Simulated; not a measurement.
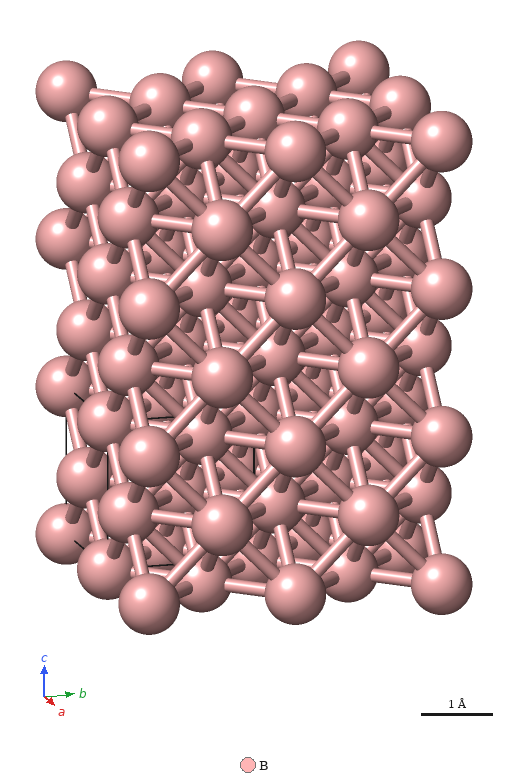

*The input geometry (ball-and-stick view of the cell 4 times as large as that of the calculation, set on its symmetry axes, repeated 2 × 2 × 3, seen slightly off an axis).*

## Geometry relaxation of B

- system: B (Fm-3m, 1 atom in the cell)
- method: DFT, PBE, all-electron LAPW, scalar-relativistic, no spin polarisation

It belongs to a series of runs on one base structure; here: fcc relaxed under pressure, LAPW.

**What the program printed**
```
The last accepted step is kept in [file] (removed where the run ends without a failure and the disk answers)
LAPW: plane waves up to 11.578 Å⁻¹, error target 5.0e-4 eV per atom; small_component_spin mean_spin; B in spheres of 0.742 Å, 5 of its electrons in bands, Dirac shells [] (how accurate: hamiltonian.pseudopotentials.lapw.basis_error, Limitations)
Engine: dft, x86_64-unknown-linux-gnu
Pseudopotentials: kind: all_electron
Pseudopotential: B, LAPW, valence charge 5, lapw/all_electron/scalar/gaussian/B, Koelling and Harmon's equation, gaussian nucleus
Functional definition: PBE
  parameter kappa = 0.804
  parameter beta = 0.06672455060314922
  exchange = pbe_x(kappa = kappa, mu = beta*pi^2/3)
  correlation = pbe_c(beta = beta)
Crystal: 1 atoms, lattice volume = 2.537 Å³
Basis set: ecut = 510.69888119769803 eV, 59 PW (Γ), exchange–correlation at level 2
Bands: 7, of which v1, the nominal top of the filled ones, is band 3 counted from 1 (2 counted from 0)
Symmetry: 48 space group operations
Space group: Fm-3m (ITA 225), of the structure as read, at distance tolerance 1.4e-5 Å
k-points: 680 of 24389
Non-local potential: B, projectors of the file, none
Initial density: superposition of atomic densities (chi_scale 0.1, normalization cell)
Initial wavefunctions: plane waves of lowest kinetic energy (no species holds an atomic orbital)
Functional: x = pbe(κ = 0.804, μ = 0.2195149727645171), c = pbe(β = 0.06672455060314922)
iter 1 solved again at ethr=1.02e-3 eV; its pass at ethr=1.00e-1 eV (dr2=5.11e-2 eV) is discarded
SCF iter   1: F=—  HF=-669.329565 eV  |F-HF|=—  |Δ(HF+E_count)|=         —  Δρ=8.09e-2  dr2=5.12e-2  ethr=1.02e-3  ⟨swp⟩=2.3  Hψ=37105  notcnv=0
preconditioner: auto → none  [metal: Δε(μ)=0.012 eV  Ē_g=44.093 eV  σ=0.100 eV  W_gap=0.03  n_scr=0 (ndim 8)  ℏωp=40.4 eV  f_vac=0.000  D(μ)=0.14/eV (n_scr^D=0)]
SCF iter   2: F=—  HF=-669.315070 eV  |F-HF|=—  |Δ(HF+E_count)|=   1.45e-2  Δρ=3.88e-2  dr2=1.18e-2  ethr=1.02e-3  ⟨swp⟩=2.0  Hψ=12104  notcnv=0
iter 3 solved again at ethr=3.11e-8 eV; its pass at ethr=2.36e-4 eV (dr2=1.56e-6 eV) is discarded
SCF iter   3: F=—  HF=-669.311479 eV  |F-HF|=—  |Δ(HF+E_count)|=   3.59e-3  Δρ=4.54e-4  dr2=1.56e-6  ethr=3.11e-8  ⟨swp⟩=2.8  Hψ=22305  notcnv=0
SCF iter   4: F=-669.311478 eV  HF=-669.311478 eV  |F-HF|=4.28e-10  |Δ(HF+E_count)|=   8.36e-7  Δρ=1.62e-5  dr2=9.05e-10  ethr=3.11e-8  ⟨swp⟩=2.0  Hψ=11935  notcnv=0
SCF 1 converged in 4 iterations: F = -669.311478 eV  dr2 = 9.05e-10
relax step   1: F+E_penalty+E_count = -669.31147767 eV  Δ(F+E_penalty+E_count) = +0.000e0 eV  max|allowed force component| = 0.000e0 eV/Å  Δτ_max = 0.0000 Å  P = +1000.071 GPa  Ω = 2.537 Å³  (4 SCF iters, accepted)
Initial density: handed on by an earlier stage of this run
Initial wavefunctions: those handed on with the density
iter 1 solved again at ethr=1.81e-11 eV; its pass at ethr=1.00e-1 eV (dr2=9.05e-10 eV) is discarded
SCF iter   1: F=—  HF=-669.311478 eV  |F-HF|=—  |Δ(HF+E_count)|=         —  Δρ=1.64e-5  dr2=9.29e-10  ethr=1.81e-11  ⟨swp⟩=3.4  Hψ=26891  notcnv=0
preconditioner: auto → none  [metal: Δε(μ)=0.011 eV  Ē_g=44.096 eV  σ=0.100 eV  W_gap=0.03  n_scr=0 (ndim 8)  ℏωp=40.4 eV  f_vac=0.000  D(μ)=0.14/eV (n_scr^D=0)]
SCF iter   2: F=-669.311478 eV  HF=-669.311478 eV  |F-HF|=5.92e-11  |Δ(HF+E_count)|=  1.91e-10  Δρ=8.36e-6  dr2=2.36e-10  ethr=1.81e-11  ⟨swp⟩=2.0  Hψ=11935  notcnv=0
SCF 2 converged in 2 iterations: F = -669.311478 eV  dr2 = 2.36e-10
relax step   2: F+E_penalty+E_count = -669.31147767 eV  Δ(F+E_penalty+E_count) = -3.564e-10 eV  max|allowed force component| = 0.000e0 eV/Å  Δτ_max = 0.0000 Å  P = +1000.071 GPa  Ω = 2.537 Å³  stress off target by 7.11e-2 GPa  SCF on the basis re-selected at this cell (its energy is not comparable with the rows above)  (2 SCF iters)
basis re-selected at this cell: Δ(F+E_penalty+E_count) = -3.564e-10 eV, ΔP = -0.000 GPa vs the last step (what re-selecting the basis moved, after the strain that the cell walked since its last selection, with what the two solves' SCF thresholds leave and, on support functions, any second-order correction that the steps lacked; it is no measure of the basis error at this ecutwfc). This SCF's stress stands 7.11e-2 GPa from its target on what of the cell is left free (relax.cell.stress_tol is 5.00e-1 GPa) and its largest allowed force component is 0.00e0 eV/Å (relax.f_tol is 5.00e-3 eV/Å): within both
SCF converged after 2 iterations
Free energy (F): -669.311478 eV
Harris-Foulkes:  -669.311478 eV  (|F-HF|=5.92e-11)
Internal energy: -669.306988 eV  (E = F + TS)
E sigma→0 (E₀):  -669.309233 eV
Entropy (-TS):   -0.004490 eV (-4.490 meV/atom)
Fermi energy:    33.699316 eV
--- Per-component energies (eV) ---
  E_band       = -225.391629
  E_kinetic    = 713.022393
  E_xc         = -120.690923
  E_electrostatic = -1261.638457  (all electrons and nuclei)
  E_smearing   = -0.004490  (= −TS)
  E_closure    = 0.000000  (closes the sum)
  E_atoms      = -669.487062  (free atoms, spherical and without spin; not in F)
  Σ components = -669.311478   (vs F -669.311478, Δ=0.00e0)
  Basis errors (estimates in eV, not in F): energy 1.5e-4 per atom: plane waves 1.4e-4 (7.9e-5 summed), levels above the bands 3.6e-223, relativity 9.1e-9, radial functions 9.7e-6, core shells 0.0e0; eigenvalues (radial functions only) 3.1e-5; not estimated: angular momenta, meshes, grids; target (lapw.basis_error) 5.0e-4; muffin-tin radii B 0.742 Å
--- Forces (eV/Å), atoms counted from 1 ---
  atom   1  B      0.00000000     0.00000000     0.00000000
  max |Σ_I F_I| component: 1.64e-32 eV/Å
--- Stress (GPa, compression-positive) ---
     1000.071052       0.000000      -0.000000
        0.000000    1000.071052       0.000000
       -0.000000       0.000000    1000.071052
  P = ⅓ Tr σ = 1000.0711 GPa (10000.711 kbar)
--- Band table (eV; the first three rows and the last of 680) ---
  k-point 0: bands = ["-142.0474", "2.7391", "66.9080", "66.9080", "66.9080", "86.9601", "86.9601"]
  k-point 1: bands = ["-142.0453", "2.8083", "66.2351", "66.7543", "66.7543", "85.6501", "87.2530"]
  k-point 2: bands = ["-142.0391", "3.0164", "64.3041", "66.3263", "66.3263", "84.1417", "88.0720"]
  k-point 679: bands = ["-141.8119", "26.2879", "27.7856", "32.2082", "51.8506", "79.4695", "89.3404"]
--- Relaxed structure (1 steps of the walk, 1 accepted, 1 SCFs on fresh bases) ---
  F+E_penalty+E_count = -669.31147767 eV   max|allowed force component| = 0.000e0 eV/Å   (the final SCF, on the basis selected at the relaxed cell)
  cell:  # Å, volume = 2.5367 Å³
    - [0.0, 1.0824565923, 1.0824565923]
    - [1.0824565923, 0.0, 1.0824565923]
    - [1.0824565923, 1.0824565923, 0.0]
  atoms:
    - { symbol: B, position: [0.0, 0.0, 0.0] }
```

**Trajectory as extended XYZ (Å, eV, eV/Å), 2 frames, from step=1 to step=2**
```
1
Lattice="0.0000 1.0825 1.0825 1.0825 0.0000 1.0825 1.0825 1.0825 0.0000" Properties=species:S:1:pos:R:3:forces:R:3 step=1 energy=-669.31148 pressure_GPa=1000.07
B     0.0000    0.0000    0.0000    0.0000   0.0000   0.0000
1
Lattice="0.0000 1.0825 1.0825 1.0825 0.0000 1.0825 1.0825 1.0825 0.0000" Properties=species:S:1:pos:R:3:forces:R:3 step=2 energy=-669.31148 pressure_GPa=1000.07
B     0.0000    0.0000    0.0000    0.0000   0.0000   0.0000
```

This output came from the following input.

**Input file**
```yaml
crystal:
  lattice:
    - [0.0, 1.0824565923, 1.0824565923]
    - [1.0824565923, 0.0, 1.0824565923]
    - [1.0824565923, 1.0824565923, 0.0]
  atoms:
    - { symbol: B, position: [0.0, 0.0, 0.0] }
kpoints:
  mp_grid: { grid: [29, 29, 29] }
scf:
  occupations: { method: fermi_dirac, width: 0.1 }
hamiltonian:
  xc: pbe
  pseudopotentials: { kind: all_electron, lapw: { basis_error: 0.0005 } }
output:
  forces: true
  stress: true
  eigenvalues: true
relax:
  f_tol: 0.005
  max_steps: 12
  cell: { p_target: 1000.0, stress_tol: 0.5 }
```

Launched with:
```bash
dft run input.yaml --threads 1 --pin off --max-ram 3584MiB --backend cpu --events-out ev --progress --plain --runs-dir out
```

**Results in brief**

```json
{"quantity": "outcome", "value": "converged"}
{"quantity": "space group (tolerance 0.01 Å)", "value": "Fm-3m (225)"}
{"quantity": "electrons in bands", "value": "5"}
{"quantity": "free energy", "value": "−669.3115 eV"}
{"quantity": "Fermi energy", "value": "33.699 eV"}
{"quantity": "pressure", "value": "1000.07 GPa"}
{"quantity": "final volume", "value": "2.54 Å³"}
{"quantity": "largest force (length of the vector) at the end", "value": "under 0.001 eV/Å"}
{"quantity": "final cell", "value": "a = 1.531 Å, b = 1.531 Å, c = 1.531 Å, α = 60.00°, β = 60.00°, γ = 60.00°"}
{"quantity": "hardware", "value": "1 thread of Intel Xeon @ 2.90GHz (Ice Lake), 64 GiB of memory available, shared host"}
{"quantity": "wall time", "value": "23 s"}
{"quantity": "peak memory", "value": "0.41 GiB"}
```

The cell was relaxed to the target pressure of the input; what is minimised is then the enthalpy E + pV.
